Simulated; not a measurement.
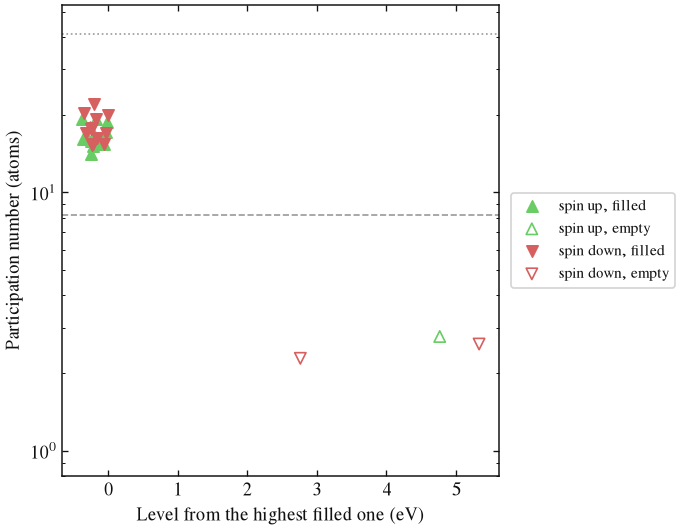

Levels near the gap of a 41-atom cell against the number of atoms over which each spreads (dotted: all atoms; dashed: a fifth of them). Host LiBaF₃.

Structure: Ba₈Li₈F₂₄O (defect cell), 41 atoms in the cell, cell charge +1 e; a = 7.92 Å, b = 7.92 Å, c = 7.92 Å, α = 90.00°, β = 90.00°, γ = 90.00°.

Level of theory: DFT, HSE06, PAW, plane waves, one k point, (0.25, 0.25, 0.25), 420 eV cutoff.

### Which of these levels are localised (under the dashed line)?

3 of the 28 levels shown spread over less than a fifth of the cell: 2.76 eV (spin down, empty, over about 2 atoms, mostly O), 4.76 eV (spin up, empty, over about 3 atoms, mostly O) and 5.33 eV (spin down, empty, over about 3 atoms, mostly O).

### How far apart are the highest filled and the lowest empty level?

The lowest empty level lies 2.76 eV above the highest filled one.

### What is the spin state?

The cell's moment is 1.0 μB.

One k point in a finite cell, so levels carry errors of tenths of an eV.

Time and hardware: the HSE06 single point behind this (41 atoms in its input) needed 80 s (wall time) on 8 threads of AMD EPYC 9R45. Command: `dft run in.yaml --threads 8 --pin off --max-ram 13300MiB --runs-dir r --events-out ev --progress --plain`. The host was shared, so the time is rough. The program was a development build.
